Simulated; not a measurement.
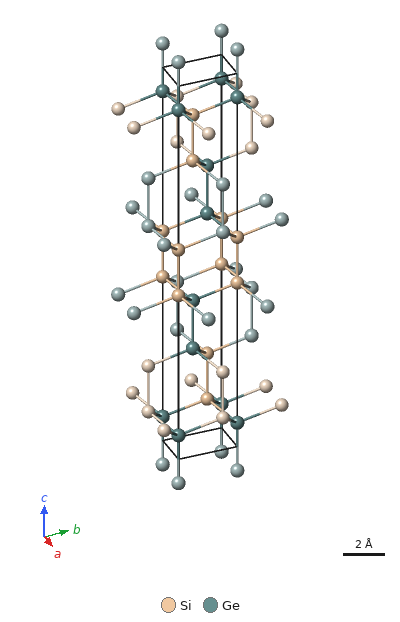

**Figure 1.** The input geometry (ball-and-stick view of the cell 3 times as large as that of the calculation, set on its symmetry axes, seen slightly off an axis; neighbours outside the cell are drawn fainter).

**GW calculation of GeSi**

GeSi (R-3m, 4 atoms in the cell), computed with G0W0 on PBE, plane waves, PAW, no spin polarisation.

The structure was built on a prototype by a generator. The geometry comes from this level: r2SCAN. It belongs to a series of runs on one base structure; here: bands and screening cutoff.

The program's output
```
Engine: dft, aarch64-unknown-linux-gnu
Pseudopotentials: kind: paw
Pseudopotential: Si, paw, valence charge 4, recommended cutoff 420 eV (normal), Si.paw
Pseudopotential: Ge, paw, valence charge 14, recommended cutoff 420 eV (normal), Ge.paw
Functional definition: PBE
  parameter kappa = 0.804
  parameter beta = 0.06672455060314922
  exchange = pbe_x(kappa = kappa, mu = beta*pi^2/3)
  correlation = pbe_c(beta = beta)
Crystal: 4 atoms, lattice volume = 85.348 Å³
Basis set: ecut = 420 eV, 1701 PW (Γ)
Bands: 22, of which v1, the nominal top of the filled ones, is band 18 counted from 1 (17 counted from 0)
Symmetry: 12 space group operations
Space group: R-3m (ITA 166), of the structure as read, at distance tolerance 4.4e-5 Å
k-points: 13 of 64
Non-local potential: Si, projectors of the file, l = 0: 2, l = 1: 2, l = 2: 2
Non-local potential: Ge, projectors of the file, l = 0: 2, l = 1: 2, l = 2: 3, l = 3: 1
PAW form: soft (Blöchl's): semilocal exchange-correlation on the pseudo side does not see the compensation charge
PAW one-centre angular grid: Si, 110 points (default); XC on 64 Gauss nodes
PAW one-centre angular grid: Ge, 590 points (default); XC on 64 Gauss nodes
Initial density: superposition of atomic densities (neutral atoms: chi_scale 0, normalization atom), corrected by the library's trained network
Initial wavefunctions: pseudopotential atomic-orbital guess
Functional: x = pbe(κ = 0.804, μ = 0.2195149727645171), c = pbe(β = 0.06672455060314922)
SCF iter   1: F=—  HF=-9861.281481 eV  |F-HF|=—  |Δ(HF+E_count)|=         —  Δρ=1.66e-3  dr2=2.79e-3  ethr=1.77e-3  ⟨swp⟩=4.1  Hψ=1174  notcnv=0  defer=26
preconditioner: auto → Resta (q_TF=auto, 2.363 Å⁻¹)  ε∞=4.9  [insulator: Δε(μ)=0.410 eV  Ē_g=8.126 eV  n_scr=22 (ndim 8)  ℏωp=16.1 eV  f_vac=0.004  ε∞_Penn≈4.9]
SCF iter   2: F=—  HF=-9861.280342 eV  |F-HF|=—  |Δ(HF+E_count)|=   1.14e-3  Δρ=9.80e-4  dr2=8.01e-4  ethr=7.75e-6  ⟨swp⟩=2.0  Hψ=650  notcnv=0  defer=26
SCF iter   3: F=—  HF=-9861.280275 eV  |F-HF|=—  |Δ(HF+E_count)|=   6.75e-5  Δρ=4.38e-4  dr2=1.64e-4  ethr=2.23e-6  ⟨swp⟩=2.0  Hψ=546  notcnv=0  defer=26
SCF iter   4: F=—  HF=-9861.280228 eV  |F-HF|=—  |Δ(HF+E_count)|=   4.69e-5  Δρ=1.50e-4  dr2=2.45e-5  ethr=4.56e-7  ⟨swp⟩=2.0  Hψ=416  notcnv=0  defer=16
SCF iter   5: F=—  HF=-9861.280230 eV  |F-HF|=—  |Δ(HF+E_count)|=   1.69e-6  Δρ=3.26e-5  dr2=1.14e-6  ethr=6.81e-8  ⟨swp⟩=2.0  Hψ=520  notcnv=0  defer=1
SCF iter   6: F=-9861.280231 eV  HF=-9861.280231 eV  |F-HF|=6.25e-8  |Δ(HF+E_count)|=   1.31e-6  Δρ=6.26e-6  dr2=5.54e-8  ethr=2.78e-10  ⟨swp⟩=3.5  Hψ=1211  notcnv=0
SCF 1 converged in 6 iterations: F = -9861.280231 eV  dr2 = 5.54e-8
  greatest PAW one-centre occupation: 0.998 electrons in one spin orbital (limit 2), on the Ge atom at site 2 (counted from 0), in its partial waves of l = 2
NSCF: frozen V_eff on 13 k-points
G₀W₀ screening: q 1/13
G₀W₀ screening: q 2/13 (q-point 5)
G₀W₀ screening: q 3/13 (q-point 2)
G₀W₀ screening: q 4/13
G₀W₀ screening: q 5/13 (q-point 6)
G₀W₀ screening: q 6/13 (q-point 9)
G₀W₀ screening: q 7/13 (q-point 10)
G₀W₀ screening: q 8/13 (q-point 11)
G₀W₀ screening: q 9/13 (q-point 12)
G₀W₀ screening: q 10/13 (q-point 3)
G₀W₀ screening: q 11/13 (q-point 7)
G₀W₀ screening: q 12/13 (q-point 8)
G₀W₀ screening: q 13/13
G₀W₀ self-energy: k 1/8
G₀W₀ self-energy: k 2/8
G₀W₀ self-energy: k 3/8
G₀W₀ self-energy: k 4/8
G₀W₀ self-energy: k 5/8
G₀W₀ self-energy: k 6/8
G₀W₀ self-energy: k 7/8
G₀W₀ self-energy: k 8/8
NSCF: frozen V_eff on 1 k-points
NSCF: frozen V_eff on 1 k-points
NSCF: frozen V_eff on 1 k-points
SCF converged after 6 iterations
Free energy (F): -9861.280231 eV
Harris-Foulkes:  -9861.280231 eV  (|F-HF|=6.25e-8)
Internal energy: -9861.280231 eV  (E = F + TS)
E sigma→0 (E₀):  -9861.280231 eV
Fermi energy:    7.470816 eV
--- Per-component energies (eV) ---
  E_band       = -303.179585
  E_kinetic    = 304.336175
  E_local      = -5458.144058  (includes V_loc(G=0)·N_el)
  E_nonlocal   = 890.126511
  E_hartree    = 2408.398941
  E_xc         = -261.572622
  E_vxc        = -222.857039  (∫ρ·V_xc dr)
  E_paw        = -5066.659384  (= ΣΔE_a)
  E_vpaw       = -633.433177  (= ΣTr[D̂ρ^β])
  E_aug_tail   = 0.000558  (compensation charges beyond the density's cutoff)
  E_ewald      = -2677.766350
  E_smearing   = -0.000000  (= −TS)
  E_closure    = 0.000000  (closes the sum)
  Σ components = -9861.280231   (vs F -9861.280231, Δ=0.00e0)
--- Band table (eV; the first three rows and the last of 13) ---
  k-point 0: bands = ["-17.0061", "-16.9142", "-16.9142", "-16.8713", "-16.8713", "-16.8556", "-16.8556", "-16.8235", "-16.8235", "-16.7839", "-4.9034", "-2.7132", "0.2536", "6.1654", "6.1654", "7.4350", "7.4708", "7.4708", "8.3857", "9.1259", "10.0002", "10.0016"]
  k-point 1: bands = ["-17.0038", "-16.9169", "-16.9145", "-16.8722", "-16.8668", "-16.8562", "-16.8513", "-16.8247", "-16.8236", "-16.7805", "-4.1948", "-2.1369", "0.4133", "3.3936", "3.8446", "5.4806", "6.0936", "6.1050", "9.2345", "9.5460", "10.6480", "11.9242"]
  k-point 2: bands = ["-17.0016", "-16.9195", "-16.9147", "-16.8731", "-16.8624", "-16.8569", "-16.8470", "-16.8259", "-16.8237", "-16.7772", "-2.5543", "-2.0488", "0.2905", "0.9467", "3.8166", "3.8942", "5.1234", "5.2018", "8.9406", "9.0049", "11.8990", "11.9839"]
  k-point 12: bands = ["-17.0058", "-16.9144", "-16.9144", "-16.8715", "-16.8715", "-16.8556", "-16.8556", "-16.8232", "-16.8232", "-16.7841", "-4.2035", "-4.0622", "2.9330", "3.5177", "6.6409", "6.6409", "6.6537", "6.6537", "8.8013", "8.8578", "10.9488", "10.9488"]
--- G₀W₀: contour deformation, 8 samples at zero and on the imaginary axis and 1 off it, 64 q-points, 589 empty bands' worth ---
  eigenvalues of the whole cell's RPA ε∞ on this k-mesh (on a slab, of 1 + 4πα/V) = 20.0871, 26.6835, 26.6835; static W/v taken at q = 0 is 0.037394
  bands read: the sum over 607 bands ends inside a degenerate multiplet in 1 slot, whose members it reads at an even weight; the widest, k=12: bands 607 to 608 (counted from 1) at 1/2 each
  gw.qp_kpoints: band_edges: 8 of 13 stored k-points solved, in 1 pass; an edge of the gap read off the rows below is read off those points alone
    valence top: of the k-points left out ik 10 came nearest to being solved in a further pass, in band 18 (counted from 1, as in the quasiparticle table): it holds the edge there only if its correction is more favourable than any solved in that band by at least 0.822 eV; those differ by 0.074 eV
    conduction bottom: of the k-points left out ik 9 came nearest to being solved in a further pass, in band 19 (counted from 1, as in the quasiparticle table): it holds the edge there only if its correction is more favourable than any solved in that band by at least 0.480 eV; those differ by 0.142 eV
    ik  band        ε_KS         Σx   Σc(E_QP)       V_xc       Z   E_QP_lin       E_QP  E_QP is
     0    17      7.4708   -15.2759     0.7979   -13.8721  0.7689     6.8611     6.8649  root
     0    18      7.4708   -15.2759     0.7979   -13.8721  0.7689     6.8611     6.8649  root
     0    19      8.3857    -9.2760    -4.0579   -13.3156  0.7708     8.3674     8.3674  root
     0    20      9.1259   -11.2868    -4.5106   -15.9513  0.7661     9.2802     9.2798  root
     2    17      5.1234   -15.0631     1.7450   -12.6944  0.7425     4.4929     4.4997  root
     2    18      5.2018   -15.0635     1.7000   -12.7138  0.7457     4.5444     4.5522  root
     2    19      8.9406    -6.7693    -4.1489   -10.8195  0.7721     8.8421     8.8419  root
     2    20      9.0049    -7.0304    -4.1685   -11.0957  0.7743     8.9018     8.9016  root
     3    17      6.6488   -15.0425     1.0212   -13.4146  0.7627     6.0375     6.0421  root
     3    18      6.6575   -14.6790     0.7641   -13.3392  0.7656     6.0782     6.0818  root
     3    19      8.8188    -8.9571    -4.0667   -13.0117  0.7726     8.8066     8.8066  root
     3    20      8.9891    -7.0525    -4.1606   -11.1223  0.7723     8.8985     8.8983  root
     6    17      6.1632   -15.2054     1.2752   -13.3024  0.7576     5.5302     5.5355  root
     6    18      6.1895   -14.8725     1.0028   -13.2674  0.7620     5.5828     5.5872  root
     6    19      7.8829    -8.0635    -3.7456   -11.7152  0.7804     7.7892     7.7891  root
     6    20      8.2391    -6.6782    -3.9589   -10.5001  0.7794     8.1021     8.1020  root
     7    17      7.1577   -15.1149     0.8864   -13.6294  0.7659     6.5547     6.5587  root
     7    18      7.1577   -15.1149     0.8864   -13.6294  0.7659     6.5547     6.5587  root
     7    19      8.4587    -8.9636    -4.1714   -13.1335  0.7714     8.4572     8.4572  root
     7    20      9.3240    -9.0332    -4.4851   -13.5757  0.7626     9.3814     9.3814  root
     8    17      5.5216   -14.6293     1.2918   -12.7335  0.7532     4.9119     4.9176  root
     8    18      6.0546   -15.1169     1.3239   -13.1674  0.7556     5.4232     5.4290  root
     8    19      8.5263    -7.2659    -3.8691   -11.0193  0.7767     8.4107     8.4105  root
     8    20      9.7155    -7.3796    -4.4580   -11.8150  0.7629     9.6929     9.6929  root
    11    17      5.0695   -14.8227     1.6351   -12.5837  0.7419     4.4598     4.4657  root
    11    18      5.2901   -14.7908     1.3614   -12.7959  0.7539     4.6500     4.6566  root
    11    19      8.7018    -7.3894    -3.8953   -11.1712  0.7790     8.5884     8.5882  root
    11    20      9.2391    -6.8132    -4.0392   -10.7326  0.7754     9.1195     9.1192  root
    12    17      6.6537   -15.1493     1.1239   -13.3953  0.7628     6.0184     6.0236  root
    12    18      6.6537   -15.1493     1.1239   -13.3953  0.7628     6.0184     6.0236  root
    12    19      8.8013    -9.0404    -4.3342   -13.4006  0.7692     8.8274     8.8274  root
    12    20      8.8578    -8.6064    -4.2641   -12.8755  0.7671     8.8628     8.8628  root
```

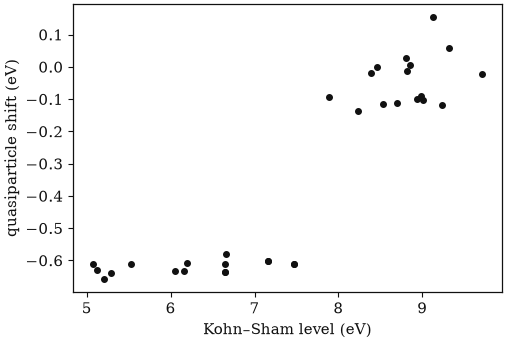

**Figure 2.** Quasiparticle corrections (linearised) against the Kohn–Sham levels, for the bands and k-points computed. On this mesh the gap goes from 0.41 to 0.92 eV.

This output came from the following input.

The input
```yaml
crystal:
  lattice:
    - [1.9620006646, 1.1327616119, 6.4003358302]
    - [-1.9620006646, 1.1327616119, 6.4003358302]
    - [0.0, -2.2655232237, 6.4003358302]
  atoms:
    - { symbol: Si, position: [0.4388308754, 0.4388308754, 0.4388308754] }
    - { symbol: Ge, position: [0.935973603, 0.935973603, 0.935973603] }
    - { symbol: Ge, position: [0.064026397, 0.064026397, 0.064026397] }
    - { symbol: Si, position: [0.5611691246, 0.5611691246, 0.5611691246] }
kpoints:
  mp_grid: { grid: [4, 4, 4] }
hamiltonian:
  xc: pbe
scf:
  occupations: { method: fixed }
gw:
  n_empty_bands: 589
  ecut_chi: 210
  qp_bands: [v2, c2]
  qp_kpoints: band_edges
  screening: { model: contour_deformation }
```

Run as:
```bash
dft run input.yaml --threads 2 --pin off --max-ram 3686MiB --backend cpu --events-out ev --progress --plain --runs-dir out
```

Key numbers

- outcome: converged
- space group (tolerance 0.01 Å): R-3m (166)
- electrons treated: 36
- free energy: −9861.2802 eV
- Fermi energy: 7.471 eV
- gap on the k-point mesh: 0.41 eV
- quasiparticle gap on the mesh: 0.92 eV
- hardware: 2 threads of Arm Neoverse V1, 24 GiB of memory available, shared host
- wall time: 14 min (CPU time 28 min)
- peak memory: 1.5 GiB

The GW levels are not extrapolated in basis or mesh.
